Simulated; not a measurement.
**Mo₄Te₈HF: geometry relaxation (part 2 of 3)**

The same run, continued: Mo₄Te₈HF (slab, 14 atoms in the cell); DFT PBE-D3(BJ), scalar-relativistic, plane waves, PAW, PAW set soft_1, no spin polarisation; cutoff 420 eV, 2×2×1 k-mesh, Fermi–Dirac smearing of 0.05 eV. It belongs to a series of runs on one base structure; here: end point A relaxed.

Geometry of the input (Å; fractional positions):
```
7.1000  0.0000  0.0000
-3.5500  6.1488  0.0000
0.0000  0.0000  16.1500
Mo 0.0000  0.0000  0.1594
Te 0.3333  0.1667  0.2570
Te 0.3333  0.1667  0.0619
Mo 0.0000  0.5000  0.1594
Te 0.3333  0.6667  0.2570
Te 0.3333  0.6667  0.0619
Mo 0.5000  0.0000  0.1594
Te 0.8333  0.1667  0.2570
Te 0.8333  0.1667  0.0619
Mo 0.5000  0.5000  0.1594
Te 0.8333  0.6667  0.2570
Te 0.8333  0.6667  0.0619
F  0.5806  0.1696  0.3938
H  0.5224  0.0319  0.4186
```

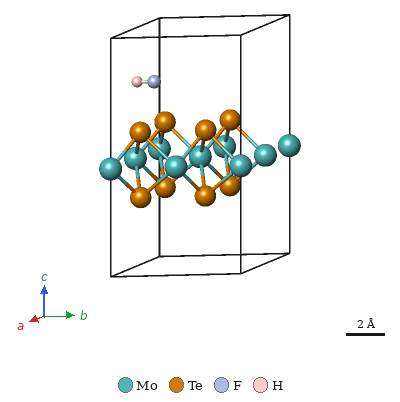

*The geometry at step 4 of the log (ball-and-stick view of the cell of the calculation, with the vacuum cut short, seen slightly off an axis).*

```
NSCF: frozen V_eff on 4 k-points
the band table was solved once a step of the walk had ended and its energy, with any forces and stress, was formed, with the checks that follow a solve (2352 applications of the Hamiltonian). They found nothing against the state; the energy, forces and stress were not computed again (output.eigenvalues in the input reference)
WARN: The output density's exchange-correlation potential varies sharply where the density is thin. Do not read a vacuum level from v_tot or v_xc, or from such a field of the output density. On a cell that repeats whose density bears no net charge and no dipole along the vacuum's axis use v_es (v_loc + v_h of the components); under efield.dipole_correction with no amplitude use v_es + v_field, which holds any external_charges[].barrier, or the levels of the report's work_function block, which leave it out; under a non-zero efield.amplitude the vacuum is tilted and has no level; on a cell that repeats and bears such a dipole with no correction it is tilted too, and efield.dipole_correction with no amplitude gives each side of its ramp a level where efield: is served; in a cell that repeats whose density bears a net charge (total_charge, or a fill off its count) it is curved and has none; of a slab under crystal.periodic whose density bears no net charge use v_es, which has a level on each side, short of where the two are joined; of another it falls or rises all the way out and has none; of a slab beside external_charges read slab_vacuum_level instead, which it has where they leave it neutral. The grid or the basis barely resolves most such structure, and the values can differ between equally converged runs; as a rule a tighter scf.convergence.dr2_threshold does not remove it. Where the density itself ripples (under the LDA too) a higher basis.ecutwfc lessens it. The files hold the spikes' plane waves up to the density's cutoff. Files: v_tot_of_output_density and the like, and their columns of v_z.tsv (output.write_potential); v_xc_of_output_density and the like, and their columns of v_comp_z.tsv (output.write_potential_components). Measured: with its Gaussian average of σ = 0.25 Å subtracted twice, the exchange-correlation potential is over 0.1 eV at 489 of the grid points where the equally averaged density (valence and model cores) is under 1e-3 e/Å³, and 0.776 eV at the most among them, at an averaged density of 1.4e-6 e/Å³. The input density's (outcome.potential() and, of a run that writes arrays, v_tot and v_xc) is over 0.1 eV, so measured, at 470 points of its own thin density, 0.639 eV at the most. See output.write_potential in the manual, Limitations
Free energy (F): -76497.128834 eV
[...]
Harris-Foulkes:  -76497.128834 eV  (|F-HF|=2.08e-9)
Internal energy: -76497.128833 eV  (E = F + TS)
E sigma→0 (E₀):  -76497.128833 eV
Entropy (-TS):   -0.000000 eV (-0.000 meV/atom)
Fermi energy:    2.854711 eV
--- Per-component energies (eV) ---
  E_band       = -4183.867602
  E_kinetic    = 3276.565616
  E_local      = -95834.756588  (includes V_loc(G=0)·N_el)
  E_nonlocal   = 1217.632911
  E_hartree    = 46423.978983
  E_xc         = -1766.971801
  E_vxc        = -1800.004083  (∫ρ·V_xc dr)
  E_paw        = -50430.103205  (= ΣΔE_a)
  E_vpaw       = -3891.241252  (= ΣTr[D̂ρ^β])
  E_aug_tail   = 0.000584  (compensation charges beyond the density's cutoff)
  E_ewald      = 20621.351890
  E_disp       = -4.827223  (pairwise vdW)
  E_smearing   = -0.000000  (= −TS)
  E_closure    = 0.000000  (closes the sum)
  Σ components = -76497.128834   (vs F -76497.128834, Δ=0.00e0)
--- Forces (eV/Å), atoms counted from 1 ---
  atom   1  Mo     0.00037756    -0.00137981     0.00111047
  atom   2  Te    -0.00160218    -0.00262486    -0.00129603
  atom   3  Te     0.00023694     0.00125358    -0.00040923
  atom   4  Mo     0.00067673     0.00140804     0.00283857
  atom   5  Te    -0.00261665    -0.00072546    -0.00719375
  atom   6  Te     0.00081196    -0.00021226     0.00106346
  atom   7  Mo    -0.00057868    -0.00115535     0.00076067
  atom   8  Te     0.00146125     0.00073584    -0.00126020
  atom   9  Te    -0.00018427     0.00040974     0.00029113
  atom  10  Mo    -0.00050078     0.00065372    -0.00061618
  atom  11  Te     0.00338444     0.00094028     0.00025470
  atom  12  Te    -0.00063272    -0.00033173     0.00037843
  atom  13  F      0.00147729    -0.02171190    -0.02284205
  atom  14  H     -0.00233194     0.02269416     0.02677143
  max |Σ_I F_I| component: 1.49e-4 eV/Å
--- Band table (eV) ---
  k-point 0: bands = ["-58.3802", "-58.3748", "-58.3684", "-58.3613", "-34.2834", "-34.2832", "-34.2361", "-34.2358", "-34.2044", "-34.1916", "-34.1901", "-34.1878", "-34.1835", "-34.1828", "-34.1733", "-34.1716", "-34.1673", "-34.1634", "-34.1626", "-34.1616", "-34.1575", "-34.1540", "-34.1497", "-34.1285", "-34.1271", "-34.1261", "-34.1254", "-34.1248", "-34.1218", "-34.1168", "-34.1165", "-34.1150", "-34.1120", "-34.1072", "-34.1024", "-34.1020", "-34.0993", "-34.0930", "-34.0874", "-34.0842", "-34.0833", "-34.0784", "-34.0688", "-34.0653", "-32.5310", "-32.5230", "-32.5203", "-32.5125", "-32.4585", "-32.4519", "-32.4427", "-32.4212", "-32.4185", "-32.4160", "-32.3942", "-32.3934", "-22.0673", "-10.2620", "-9.3122", "-8.3819", "-8.2999", "-8.2945", "-8.0395", "-8.0013", "-7.9964", "-5.5371", "-3.0625", "-3.0606", "-3.0351", "-2.6370", "-2.2187", "-2.1966", "-2.1825", "-1.7835", "-1.7634", "-1.0668", "-0.9739", "-0.9732", "0.0171", "0.0178", "0.0236", "0.5880", "0.6388", "0.6393", "0.6870", "0.7049", "0.7147", "1.4199", "1.4227", "1.5543", "1.5763", "1.5805", "1.8699", "1.9665", "1.9697", "2.0222", "3.6804", "3.7126", "3.7139", "4.0394", "4.0417", "4.0515", "5.3654", "5.3767", "5.4966", "5.6401", "5.6409", "5.6558", "5.6579", "5.9763", "5.9849", "5.9859", "6.2743", "6.2863", "6.3057", "6.6076"]
  k-point 1: bands = ["-58.3788", "-58.3748", "-58.3695", "-58.3615", "-34.2825", "-34.2824", "-34.2358", "-34.2358", "-34.2031", "-34.1855", "-34.1849", "-34.1837", "-34.1832", "-34.1754", "-34.1721", "-34.1711", "-34.1698", "-34.1683", "-34.1674", "-34.1652", "-34.1607", "-34.1565", "-34.1540", "-34.1304", "-34.1289", "-34.1241", "-34.1239", "-34.1218", "-34.1199", "-34.1195", "-34.1184", "-34.1146", "-34.1106", "-34.1070", "-34.1060", "-34.1026", "-34.0994", "-34.0910", "-34.0875", "-34.0848", "-34.0847", "-34.0779", "-34.0703", "-34.0657", "-32.5098", "-32.4972", "-32.4875", "-32.4768", "-32.4637", "-32.4591", "-32.4549", "-32.4438", "-32.4424", "-32.4348", "-32.4126", "-32.4006", "-22.0672", "-9.5017", "-9.4489", "-8.7923", "-8.7474", "-8.4059", "-8.3530", "-8.0456", "-8.0117", "-5.5339", "-2.2574", "-2.2491", "-1.9644", "-1.9106", "-1.8400", "-1.7943", "-1.7506", "-1.7047", "-0.9035", "-0.8646", "-0.8230", "-0.7640", "-0.5901", "-0.5842", "-0.5385", "-0.5173", "-0.3181", "-0.3084", "0.6094", "0.6304", "0.8945", "0.9382", "1.1386", "1.2037", "1.2437", "1.2770", "1.5217", "1.5494", "1.9583", "2.0111", "3.7227", "3.7492", "3.8198", "3.8548", "4.0840", "4.0973", "4.3902", "4.4075", "4.4560", "4.4709", "4.5364", "4.5645", "5.7969", "5.8306", "5.8957", "6.0195", "7.3747", "7.6418", "7.7416", "7.8264"]
  k-point 2: bands = ["-58.3774", "-58.3770", "-58.3685", "-58.3618", "-34.2825", "-34.2822", "-34.2361", "-34.2354", "-34.2030", "-34.1869", "-34.1850", "-34.1828", "-34.1826", "-34.1767", "-34.1754", "-34.1716", "-34.1693", "-34.1672", "-34.1653", "-34.1606", "-34.1602", "-34.1581", "-34.1562", "-34.1301", "-34.1290", "-34.1253", "-34.1226", "-34.1216", "-34.1207", "-34.1206", "-34.1168", "-34.1152", "-34.1120", "-34.1049", "-34.1042", "-34.1023", "-34.1020", "-34.0911", "-34.0870", "-34.0860", "-34.0836", "-34.0787", "-34.0678", "-34.0676", "-32.5051", "-32.5008", "-32.4853", "-32.4828", "-32.4626", "-32.4597", "-32.4529", "-32.4457", "-32.4404", "-32.4359", "-32.4081", "-32.4040", "-22.0672", "-9.4983", "-9.4527", "-8.7899", "-8.7517", "-8.3995", "-8.3571", "-8.0410", "-8.0155", "-5.5350", "-2.2664", "-2.2428", "-1.9741", "-1.9140", "-1.8296", "-1.7892", "-1.7402", "-1.7139", "-0.9071", "-0.8684", "-0.8152", "-0.7745", "-0.6020", "-0.5800", "-0.5365", "-0.5096", "-0.3140", "-0.3059", "0.6151", "0.6268", "0.8857", "0.9294", "1.1663", "1.1974", "1.2466", "1.2730", "1.5287", "1.5451", "1.9610", "2.0101", "3.7239", "3.7516", "3.8218", "3.8446", "4.0866", "4.0902", "4.3874", "4.3992", "4.4542", "4.4684", "4.5337", "4.5557", "5.7911", "5.8249", "5.9465", "6.0183", "7.3909", "7.6253", "7.7337", "7.7999"]
  k-point 3: bands = ["-58.3775", "-58.3768", "-58.3685", "-58.3618", "-34.2825", "-34.2822", "-34.2361", "-34.2354", "-34.2030", "-34.1869", "-34.1850", "-34.1829", "-34.1826", "-34.1766", "-34.1753", "-34.1717", "-34.1692", "-34.1671", "-34.1654", "-34.1607", "-34.1602", "-34.1581", "-34.1562", "-34.1301", "-34.1290", "-34.1252", "-34.1227", "-34.1215", "-34.1208", "-34.1205", "-34.1169", "-34.1151", "-34.1120", "-34.1051", "-34.1040", "-34.1024", "-34.1019", "-34.0911", "-34.0872", "-34.0858", "-34.0837", "-34.0787", "-34.0680", "-34.0674", "-32.5053", "-32.5006", "-32.4852", "-32.4828", "-32.4627", "-32.4596", "-32.4530", "-32.4456", "-32.4405", "-32.4358", "-32.4082", "-32.4039", "-22.0672", "-9.4984", "-9.4526", "-8.7901", "-8.7515", "-8.3996", "-8.3570", "-8.0410", "-8.0154", "-5.5350", "-2.2664", "-2.2428", "-1.9739", "-1.9136", "-1.8297", "-1.7892", "-1.7400", "-1.7148", "-0.9069", "-0.8684", "-0.8152", "-0.7744", "-0.6022", "-0.5797", "-0.5370", "-0.5094", "-0.3139", "-0.3059", "0.6154", "0.6265", "0.8857", "0.9296", "1.1658", "1.1976", "1.2465", "1.2731", "1.5287", "1.5451", "1.9612", "2.0098", "3.7238", "3.7516", "3.8215", "3.8454", "4.0864", "4.0904", "4.3872", "4.3995", "4.4542", "4.4684", "4.5341", "4.5553", "5.7905", "5.8252", "5.9459", "6.0189", "7.3898", "7.6257", "7.7326", "7.8001"]
--- Relaxed structure (17 steps of the walk, 16 accepted, 0 SCFs on fresh bases) ---
  F+E_penalty+E_count = -76497.12883357 eV   max|allowed force component| = 2.678e-2 eV/Å
  atoms:
    - { symbol: Mo, position: [0.017082867289813515, 0.03389948109388496, 0.15475551660527306] }
    - { symbol: Te, position: [0.35014882802070557, 0.20009612256310166, 0.2666616655710789] }
    - { symbol: Te, position: [0.35031793369940567, 0.20029076178968128, 0.043132467588683755] }
    - { symbol: Mo, position: [0.015129821312780845, 0.5327582528644533, 0.15489730114838315] }
    - { symbol: Te, position: [0.3500258745867218, 0.6996726452425992, 0.26486945688984165] }
    - { symbol: Te, position: [0.3501892535373399, 0.7001480973559886, 0.043801179234091436] }
    - { symbol: Mo, position: [0.5177319024515752, 0.03517221127364009, 0.15484104031951226] }
    - { symbol: Te, position: [0.8502007243648609, 0.20004126557468876, 0.26666691486166855] }
    - { symbol: Te, position: [0.8502640656553455, 0.20032079687264098, 0.0431316355845828] }
    - { symbol: Mo, position: [0.5178977390845397, 0.5327601448798073, 0.15488406793534545] }
    - { symbol: Te, position: [0.8504789738365635, 0.7007969294955783, 0.2666164984854878] }
    - { symbol: Te, position: [0.8503771609338835, 0.7004507933436527, 0.043165123884421626] }
    - { symbol: F, position: [0.4750118836173315, -0.04968565304071295, 0.4559718842572056] }
    - { symbol: H, position: [0.4247968716091337, -0.15190944930900474, 0.4123015476344234] }
```

**Trajectory as extended XYZ (Å, eV, eV/Å), 17 frames, from step=1 to step=17**
```
14
Lattice="7.1000 0.0000 0.0000 -3.5500 6.1488 0.0000 0.0000 0.0000 16.1500" Properties=species:S:1:pos:R:3:forces:R:3 step=1 energy=-76493.29630
Mo    0.0000    0.0000    2.5750    0.0002   0.0331  -0.2166
Te    1.7750    1.0248    4.1500   -0.4460  -0.0486   3.7417
Te    1.7750    1.0248    1.0000   -0.0021   0.0004  -4.2134
Mo   -1.7750    3.0744    2.5750   -0.0077  -0.0318   0.0607
Te    0.0000    4.0992    4.1500    0.0036   0.0170   4.1621
Te    0.0000    4.0992    1.0000    0.0006  -0.0014  -4.1996
Mo    3.5500    0.0000    2.5750   -0.0052   0.0664   0.0411
Te    5.3250    1.0248    4.1500    0.4132  -0.0534   3.7863
Te    5.3250    1.0248    1.0000    0.0021  -0.0002  -4.2117
Mo    1.7750    3.0744    2.5750    0.0057  -0.0342   0.0468
Te    3.5500    4.0992    4.1500   -0.0015   0.0536   4.2245
Te    3.5500    4.0992    1.0000    0.0002  -0.0091  -4.2067
F     3.5204    1.0428    6.3600    0.0372  -0.0662   1.0586
H     3.5956    0.1961    6.7600   -0.0002   0.0745  -0.0740
14
Lattice="7.1000 0.0000 0.0000 -3.5500 6.1488 0.0000 0.0000 0.0000 16.1500" Properties=species:S:1:pos:R:3:forces:R:3 step=2 energy=-76496.54533
Mo   -0.0003   -0.0019    2.5605   -0.0095  -0.0641  -0.2264
Te    1.7516    1.0220    4.3198   -0.3657  -0.0512   0.1042
Te    1.7757    1.0255    0.8050    0.0375   0.0228  -0.5187
Mo   -1.7752    3.0743    2.5761    0.0016   0.0243  -0.0452
Te    0.0002    4.1004    4.3413    0.0029   0.0391   0.4560
Te    0.0000    4.0995    0.8073   -0.0021   0.0077  -0.4436
Mo    3.5498    0.0030    2.5757   -0.0031   0.0402  -0.0314
Te    5.3466    1.0217    4.3221    0.3408  -0.0532   0.1263
Te    5.3242    1.0255    0.8052   -0.0398   0.0250  -0.5142
Mo    1.7751    3.0744    2.5754   -0.0039   0.0278  -0.0536
Te    3.5499    4.1028    4.3434   -0.0025   0.0369   0.4291
Te    3.5501    4.0973    0.8054    0.0024  -0.0662  -0.5054
F     3.5214    1.0541    6.4197    0.0332   0.0770   1.2326
H     3.5970    0.1851    6.7632    0.0082  -0.0663  -0.0094
14
Lattice="7.1000 0.0000 0.0000 -3.5500 6.1488 0.0000 0.0000 0.0000 16.1500" Properties=species:S:1:pos:R:3:forces:R:3 step=3 energy=-76496.79963
Mo   -0.0012   -0.0170    2.5202   -0.0053  -0.0411  -0.1127
Te    1.7181    1.0162    4.3128    0.1011  -0.0063   0.1159
Te    1.7835    1.0321    0.7671   -0.0042  -0.0054  -0.2181
Mo   -1.7743    3.0791    2.5664    0.0058   0.0184  -0.0651
Te    0.0005    4.1059    4.3578   -0.0004   0.0730   0.1325
Te   -0.0006    4.1055    0.7778   -0.0009   0.0243  -0.1317
Mo    3.5491    0.0095    2.5691   -0.0020   0.0024  -0.0725
Te    5.3784    1.0153    4.3157   -0.1031  -0.0045   0.1086
Te    5.3152    1.0326    0.7676    0.0003  -0.0053  -0.2151
Mo    1.7739    3.0793    2.5647   -0.0089   0.0201  -0.0668
Te    3.5493    4.1095    4.3548   -0.0011  -0.0606   0.0610
Te    3.5504    4.0773    0.7599   -0.0005  -0.0129  -0.2031
F     3.5227    1.0883    6.6117    0.0907  -0.8474   0.8563
H     3.6009    0.1500    6.7745   -0.0715   0.8449  -0.1876
14
Lattice="7.1000 0.0000 0.0000 -3.5500 6.1488 0.0000 0.0000 0.0000 16.1500" Properties=species:S:1:pos:R:3:forces:R:3 step=4 energy=-76496.91694
Mo   -0.0013   -0.0126    2.5153   -0.0007  -0.0367  -0.0247
Te    1.7412    1.0166    4.3142   -0.0022   0.0143   0.0263
Te    1.7756    1.0304    0.7387    0.0137   0.0119  -0.0620
Mo   -1.7719    3.0775    2.5495   -0.0210   0.0147  -0.0462
Te    0.0000    4.1167    4.3502   -0.0002  -0.0179  -0.0128
Te   -0.0008    4.1046    0.7522   -0.0021   0.0113  -0.0503
Mo    3.5483    0.0106    2.5434   -0.0004  -0.0001  -0.0523
Te    5.3550    1.0161    4.3153    0.0040   0.0130   0.0198
Te    5.3222    1.0308    0.7397   -0.0173   0.0131  -0.0634
Mo    1.7706    3.0772    2.5481    0.0189   0.0145  -0.0446
Te    3.5490    4.0986    4.3454   -0.0016   0.0203  -0.0262
Te    3.5498    4.0836    0.7406   -0.0002  -0.0296  -0.0667
F     3.5271    1.0978    6.8104    0.1132  -1.3739   0.3469
H     3.6011    0.1357    6.7571   -0.1041   1.3447   0.0553
14
Lattice="7.1000 0.0000 0.0000 -3.5500 6.1488 0.0000 0.0000 0.0000 16.1500" Properties=species:S:1:pos:R:3:forces:R:3 step=5 energy=-76497.00182
Mo   -0.0020    0.0003    2.5039   -0.0008  -0.0033  -0.0116
Te    1.7504    1.0304    4.3077    0.0012   0.0078  -0.0058
Te    1.7746    1.0375    0.7191    0.0048   0.0051  -0.0317
Mo   -1.7763    3.0851    2.5262   -0.0051   0.0103  -0.0158
Te   -0.0016    4.1188    4.3263   -0.0008  -0.0039  -0.0097
Te   -0.0023    4.1137    0.7295   -0.0015   0.0030  -0.0228
Mo    3.5471    0.0183    2.5255    0.0002   0.0006  -0.0495
Te    5.3444    1.0293    4.3076    0.0030   0.0111  -0.0141
Te    5.3208    1.0375    0.7200   -0.0060   0.0061  -0.0320
Mo    1.7720    3.0850    2.5251    0.0057   0.0112  -0.0148
Te    3.5476    4.1093    4.3232   -0.0007   0.0034  -0.0012
Te    3.5482    4.0972    0.7181    0.0000  -0.0097  -0.0295
F     3.5410    1.0115    6.9903   -0.0435   0.6080   0.3787
H     3.6023    0.1097    6.7976    0.0436  -0.6492  -0.1407
14
Lattice="7.1000 0.0000 0.0000 -3.5500 6.1488 0.0000 0.0000 0.0000 16.1500" Properties=species:S:1:pos:R:3:forces:R:3 step=6 energy=-76497.04234
Mo   -0.0021    0.0113    2.4876    0.0002   0.0102   0.0023
Te    1.7571    1.0413    4.2929    0.0148   0.0014  -0.0056
Te    1.7741    1.0471    0.6979    0.0013  -0.0033  -0.0100
Mo   -1.7792    3.0948    2.5050    0.0055   0.0033  -0.0038
Te   -0.0020    4.1252    4.3041    0.0009   0.0124  -0.0117
Te   -0.0026    4.1204    0.7076   -0.0003   0.0097  -0.0116
Mo    3.5471    0.0260    2.5029   -0.0010   0.0024  -0.0256
Te    5.3380    1.0408    4.2922   -0.0148   0.0010  -0.0071
Te    5.3211    1.0472    0.6986   -0.0015  -0.0033  -0.0097
Mo    1.7743    3.0944    2.5043   -0.0049   0.0032  -0.0045
Te    3.5474    4.1200    4.3049   -0.0010  -0.0003  -0.0089
Te    3.5478    4.1085    0.6958   -0.0001   0.0080  -0.0052
F     3.5388    0.9444    7.1722    0.0172  -0.2570   0.0289
H     3.6060    0.0621    6.8539   -0.0164   0.2122   0.0713
```

Timing: a run of the PBE-D3(BJ) relaxation behind this (14 atoms in its input) took 3.2 min (wall time) on 2 threads of Arm Neoverse V1, with a peak memory of 1.2 GiB. The command was `dft run input.yaml --threads 2 --pin off --max-ram 5120MiB --backend cpu --events-out ev --progress --plain --runs-dir out`. The host was shared, and the program was a development build.
